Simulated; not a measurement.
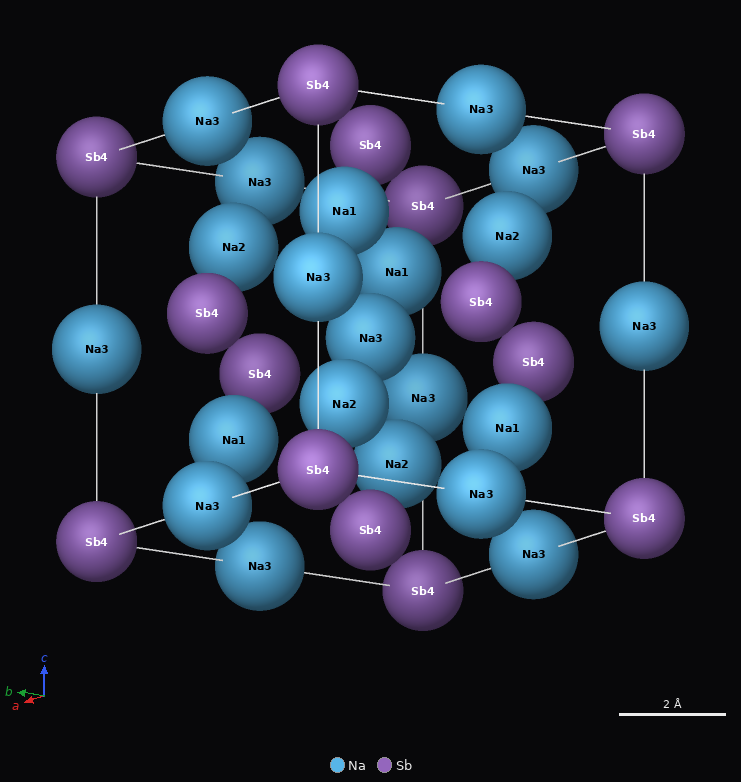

The structure (spheres-only view of the cell 4 times as large as that of the calculation, set on its symmetry axes, seen at an oblique angle; atoms are numbered from 1 in the order of the input). An atom can appear more than once, as a periodic image.

**Na$_{3}$Sb: Wannier-function calculation**

Na$_{3}$Sb (Fm-3m, 4 atoms in the cell), computed with maximally localised Wannier functions of PBE bands, plane waves, PAW, no spin polarisation.

The structure was built on a prototype by a generator. The geometry comes from this level: r2SCAN. It belongs to a series of runs on one base structure; here: anion p. Figures and captions count atoms from 1; the log counts them from 0 in places.

Input
```yaml
crystal:
  lattice:
    - [0.0, 3.7308466642, 3.7308466642]
    - [3.7308466642, 0.0, 3.7308466642]
    - [3.7308466642, 3.7308466642, 0.0]
  atoms:
    - { symbol: Na, position: [0.25, 0.25, 0.25] }
    - { symbol: Na, position: [0.75, 0.75, 0.75] }
    - { symbol: Na, position: [0.5, 0.5, 0.5] }
    - { symbol: Sb, position: [0.0, 0.0, 0.0] }
kpoints:
  mp_grid: { grid: [6, 6, 6] }
  band_path:
    path:
      - [[0.0, 0.0, 0.0], [0.5, -1.408420897947e-34, 0.5], [0.625, 0.25, 0.625]]
      - [[0.375, 0.375, 0.75], [0.0, 0.0, 0.0], [0.5, 0.5, 0.5], [0.5, 0.25, 0.75], [0.5, -1.408420897947e-34, 0.5]]
    npoints: 10
hamiltonian:
  xc: pbe
scf:
  occupations: { method: fixed }
  n_extra_bands: 6
output:
  forces: false
  stress: false
  eigenvalues: true
  wannier:
    kmesh: [4, 4, 4]
    projections: [{ species: Sb, l: p, shell: 5 }]
    minimise: true
    write_hr: true
    conv_tol: 1.0e-08
    max_iter: 3000
```

File wannier.win
```
! dft wannier90 interface
! projections by site (counted from 0) and shell: 3 5P
! states of the run's bands (counted from 1): 19-21
! their least projectability: 0.8280
num_bands = 3
num_wann  = 3
num_iter  = 2000
conv_tol = 1e-8
conv_window = 5
guiding_centres = true
write_hr = true

begin unit_cell_cart
Ang
                      0.0             3.7308466642             3.7308466642
             3.7308466642                      0.0             3.7308466642
             3.7308466642             3.7308466642                      0.0
end unit_cell_cart

begin atoms_frac
Na                      0.25                     0.25                     0.25
Na                      0.75                     0.75                     0.75
Na                       0.5                      0.5                      0.5
Sb                       0.0                      0.0                      0.0
end atoms_frac

mp_grid = 4 4 4
```

Hardware: 4 threads of Arm Neoverse V1, 24 GiB of memory available, shared host.

Command:
```bash
dft run input.yaml --threads 4 --pin off --max-ram 3686MiB --backend cpu --events-out ev --progress --plain --runs-dir out
```

Output
```
scf.n_extra_bands = 6 over 21 filled bands (N_el = 42.0): the run solves 27 bands
Engine: dft, aarch64-unknown-linux-gnu
Pseudopotentials: kind: paw
Pseudopotential: Na, paw, valence charge 9, recommended cutoff 420 eV (normal), Na.paw
Pseudopotential: Sb, paw, valence charge 15, recommended cutoff 420 eV (normal), Sb.paw
Functional definition: PBE
  parameter kappa = 0.804
  parameter beta = 0.06672455060314922
  exchange = pbe_x(kappa = kappa, mu = beta*pi^2/3)
  correlation = pbe_c(beta = beta)
Crystal: 4 atoms, lattice volume = 103.861 Å³
Basis set: ecut = 420 eV, 2085 PW (Γ)
Bands: 27, of which v1, the nominal top of the filled ones, is band 21 counted from 1 (20 counted from 0)
Symmetry: 48 space group operations
Space group: Fm-3m (ITA 225), of the structure as read, at distance tolerance 4.7e-5 Å
k-points: 16 of 216
Non-local potential: Na, projectors of the file, l = 0: 3, l = 1: 2, l = 2: 1
Non-local potential: Sb, projectors of the file, l = 0: 2, l = 1: 2, l = 2: 2, l = 3: 2
PAW form: soft (Blöchl's): semilocal exchange-correlation on the pseudo side does not see the compensation charge
PAW one-centre angular grid: Na, 110 points (default); XC on 64 Gauss nodes
PAW one-centre angular grid: Sb, 590 points (default); XC on 64 Gauss nodes
Initial density: superposition of atomic densities (neutral atoms: chi_scale 0, normalization atom), corrected by the library's trained network
Initial wavefunctions: pseudopotential atomic-orbital guess
Functional: x = pbe(κ = 0.804, μ = 0.2195149727645171), c = pbe(β = 0.06672455060314922)
SCF iter   1: F=—  HF=-10945.415555 eV  |F-HF|=—  |Δ(HF+E_count)|=         —  Δρ=8.58e-4  dr2=1.91e-3  ethr=1.77e-3  ⟨swp⟩=5.0  Hψ=1525  notcnv=0  defer=56
preconditioner: auto → none  [insulator: Δε(μ)=0.502 eV  Ē_g=7.277 eV  n_scr=14 (ndim 8)  ℏωp=10.3 eV  f_vac=0.000  ε∞_Penn≈3.0]
SCF iter   2: F=—  HF=-10945.413014 eV  |F-HF|=—  |Δ(HF+E_count)|=   2.54e-3  Δρ=4.70e-4  dr2=3.92e-4  ethr=4.54e-6  ⟨swp⟩=2.0  Hψ=931  notcnv=0  defer=60
SCF iter   3: F=—  HF=-10945.412959 eV  |F-HF|=—  |Δ(HF+E_count)|=   5.43e-5  Δρ=2.15e-4  dr2=5.52e-5  ethr=9.33e-7  ⟨swp⟩=2.0  Hψ=735  notcnv=0  defer=60
SCF iter   4: F=—  HF=-10945.412926 eV  |F-HF|=—  |Δ(HF+E_count)|=   3.35e-5  Δρ=5.52e-5  dr2=2.11e-6  ethr=1.31e-7  ⟨swp⟩=2.0  Hψ=699  notcnv=0  defer=30
SCF iter   5: F=—  HF=-10945.412926 eV  |F-HF|=—  |Δ(HF+E_count)|=   2.72e-8  Δρ=1.43e-5  dr2=1.80e-7  ethr=5.02e-9  ⟨swp⟩=2.0  Hψ=747  notcnv=0  defer=30
SCF iter   6: F=-10945.412926 eV  HF=-10945.412926 eV  |F-HF|=1.22e-9  |Δ(HF+E_count)|=   9.02e-8  Δρ=5.09e-6  dr2=2.19e-8  ethr=2.38e-10  ⟨swp⟩=9.0  Hψ=1857  notcnv=0
SCF 1 converged in 6 iterations: F = -10945.412926 eV  dr2 = 2.19e-8
  greatest PAW one-centre occupation: 0.999 electrons in one spin orbital (limit 2), on the Na atom at site 1 (counted from 0), in its partial waves of l = 0
```

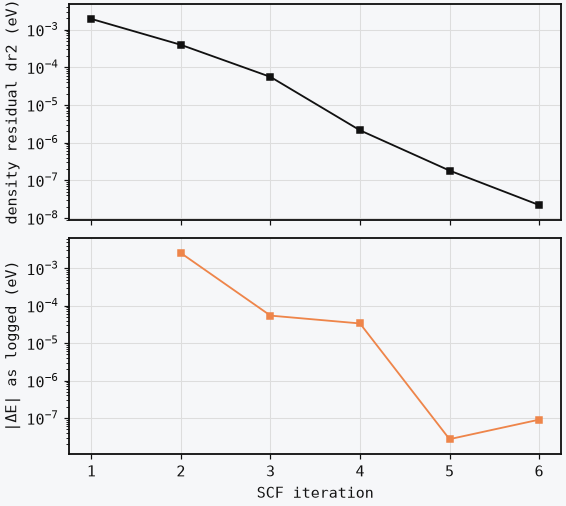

Convergence of the self-consistent field: density residual dr2 and size of the energy change against the SCF iteration. The residual falls at every step.

```
NSCF: frozen V_eff on 62 k-points
NSCF: frozen V_eff on 11 k-points
the Wannier pass solved 11 of the 64 points of its mesh, and has the states at the others by symmetry: states obtained by the crystal's operations at points that were solved too leave a residual of 2.60e-13 eV (read by the count's bands and the next), within 6.67e-6 eV
SCF converged after 6 iterations
Free energy (F): -10945.412926 eV
Harris-Foulkes:  -10945.412926 eV  (|F-HF|=1.22e-9)
Internal energy: -10945.412926 eV  (E = F + TS)
E sigma→0 (E₀):  -10945.412926 eV
Fermi energy:    4.715488 eV
--- Per-component energies (eV) ---
  E_band       = -846.315815
  E_kinetic    = 570.168174
  E_local      = -5556.610642  (includes V_loc(G=0)·N_el)
  E_nonlocal   = 708.637320
  E_hartree    = 2147.578197
  E_xc         = -255.870896
  E_vxc        = -247.297302  (∫ρ·V_xc dr)
  E_paw        = -5366.105086  (= ΣΔE_a)
  E_vpaw       = -616.375958  (= ΣTr[D̂ρ^β])
  E_aug_tail   = -0.000085  (compensation charges beyond the density's cutoff)
  E_ewald      = -3193.209909
  E_smearing   = -0.000000  (= −TS)
  E_closure    = 0.000000  (closes the sum)
  Σ components = -10945.412926   (vs F -10945.412926, Δ=0.00e0)
--- Band table (eV; the first three rows and the last of 16) ---
  k-point 0: bands = ["-48.0949", "-47.2097", "-47.2077", "-22.6464", "-22.6464", "-22.6464", "-22.6393", "-22.6393", "-20.0147", "-20.0147", "-20.0147", "-19.1424", "-19.1424", "-19.1424", "-19.1261", "-19.1261", "-19.1261", "-3.4705", "4.7155", "4.7155", "4.7155", "5.2118", "8.6549", "8.6549", "8.6549", "10.3227", "10.3227"]
  k-point 1: bands = ["-48.0949", "-47.2095", "-47.2078", "-22.6463", "-22.6463", "-22.6462", "-22.6393", "-22.6393", "-20.0149", "-20.0148", "-20.0148", "-19.1415", "-19.1413", "-19.1413", "-19.1278", "-19.1271", "-19.1271", "-3.3769", "3.5314", "4.6346", "4.6346", "6.2322", "8.6670", "8.7822", "8.7822", "9.5723", "9.5723"]
  k-point 2: bands = ["-48.0949", "-47.2092", "-47.2082", "-22.6462", "-22.6462", "-22.6459", "-22.6393", "-22.6393", "-20.0152", "-20.0151", "-20.0151", "-19.1391", "-19.1385", "-19.1385", "-19.1318", "-19.1300", "-19.1300", "-3.1698", "2.4631", "4.4948", "4.4948", "6.5758", "8.2990", "8.2990", "9.0852", "10.4452", "10.4452"]
  k-point 15: bands = ["-48.0949", "-47.2089", "-47.2085", "-22.6458", "-22.6458", "-22.6458", "-22.6394", "-22.6392", "-20.0159", "-20.0156", "-20.0149", "-19.1482", "-19.1454", "-19.1393", "-19.1294", "-19.1241", "-19.1234", "-2.9266", "2.6545", "3.3032", "3.4529", "6.4955", "8.0974", "9.0125", "10.1224", "11.2446", "11.8864"]
Wannier search: line search 1 of at most 3000: gauge-dependent spread (as the search counts it) 0.4440697 Å², largest recent change 1.6e-4 Å² and fall left 7.5e-15 Å² against conv_tol 1.0e-8 Å², 0 stops escaped
```

File wannier.spreads.toml
```
omega_i_ang2 = 11.635910298096906
omega_d_ang2 = 0.0000000000000000020557376515370075
omega_od_ang2 = 0.25883643081000146
omega_total_ang2 = 11.894746728906908
least_projectability = 0.827950794044372
b_vectors_match_mmn = true
n_iter = 24
converged = true
rejected_fitted_steps = 0

[[wannier]]
r = [-0.00000000003259519146258849, 0.00000000004962909838564517, 0.000000000023190328246965556]
spread = 3.9649155490870673

[[wannier]]
r = [0.00000000011393329939744254, -0.000000000022204850071044843, 0.00000000006319073807311849]
spread = 3.964915568372479

[[wannier]]
r = [-0.0000000000152077401365918, -0.00000000003220355906942762, 0.00000000004654837245223398]
spread = 3.964915611447402

[[curvature_check]]
after_line_search = 6
omega_tilde_before_ang2 = 0.44406971739562767
krylov_steps = 32
lowest_ritz_value_ang2 = -0.4189909702023715
residual_ang2 = 6.333326711082981e-18
settled = true
first_negative_step = 3
curvature_along_ang2 = -0.41899096988824436
angle_rad = 1.1437735695340343
omega_tilde_after_ang2 = 0.27314086033597207
outcome = "escaped"

[[curvature_check]]
after_line_search = 24
omega_tilde_before_ang2 = 0.25883643081000146
krylov_steps = 19
lowest_ritz_value_ang2 = 0.0924304139344208
residual_ang2 = 7.754658252453874e-10
settled = true
outcome = "no-negative-curvature"
```

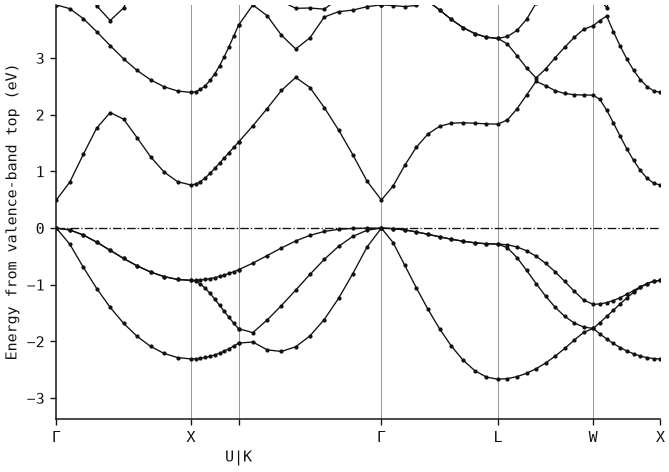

Band structure along Γ–X–U|K–Γ–L–W–X, with energies from the valence-band top. There is a gap of 0.50 eV on this path, direct, at Γ.

Summary

```tsv
quantity	value
outcome	converged
space group (tolerance 0.01 Å)	Fm-3m (225)
electrons treated	42
free energy	−10945.4129 eV
total spread of the Wannier functions	11.895 Å²
Fermi energy	4.715 eV
gap on the k-point mesh	0.50 eV
wall time	2.5 s (CPU time 8.9 s)
peak memory	0.36 GiB
```

Remarks

Spin-orbit coupling is left out, which matters for Sb.
